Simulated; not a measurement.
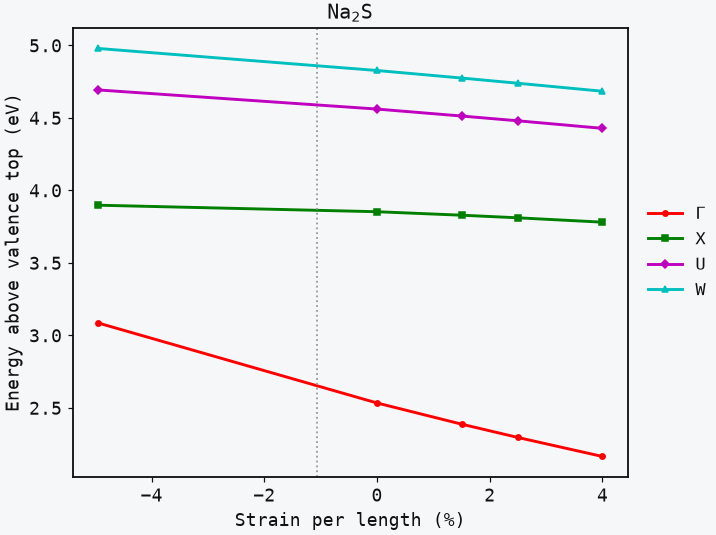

Lowest conduction level at each named k point, counted from the valence-band top at Γ. The names follow the standardised cell of this lattice; in reduced coordinates of the cell that was run, X is (0.5, 0, 0.5), U is (0.625, 0.25, 0.625) and W is (0.5, 0.25, 0.75). One run is left out (dotted line).

System: antifluorite-type Na2S, space group Fm-3m (No. 225), 3 atoms in the primitive cell, relaxed with r2SCAN; unstrained, cubic a = 6.511 Å. All lengths are scaled by the strain listed; symmetry fixes the atoms. Points keep the names and reduced coordinates of the unstrained primitive cell. Method: PBE, built-in PAW set, no spin polarisation, no spin-orbit coupling, 8×8×8 k mesh, 420 eV cutoff, Fermi-Dirac smearing of 0.02 eV.

| strain | Γ (eV) | X (eV) | U (eV) | W (eV) |
| --- | --- | --- | --- | --- |
| −4.95 % | 3.08 | 3.90 | 4.69 | 4.98 |
| 0 % | 2.53 | 3.85 | 4.56 | 4.83 |
| +1.5 % | 2.39 | 3.83 | 4.51 | 4.77 |
| +2.5 % | 2.29 | 3.81 | 4.48 | 4.74 |
| +4 % | 2.16 | 3.78 | 4.43 | 4.68 |

What does the missing run, at −1.07 %, give?

Answer. Fits through the other points give 2.64 eV at Γ (a parabola), 3.85 eV at X (a straight line), 4.58 eV at U (a straight line) and 4.85 eV at W (a straight line). The run itself gives 2.64, 3.87, 4.59 and 4.86 eV, within 0.02 eV of the estimates.

LDA, GGA and most meta-GGA functionals understate gaps. The cell was built by a generator and needn't be a form met in nature.

Cost: 6 timed runs behind this (PBE single point; inputs of 3 atoms) took 0.65 to 2 s of wall time each (median 0.91 s), on 2 to 4 threads of Arm Neoverse N1 or Arm Neoverse V1 (where recorded). Some hosts were shared, so the times are rough. The program was a development build.
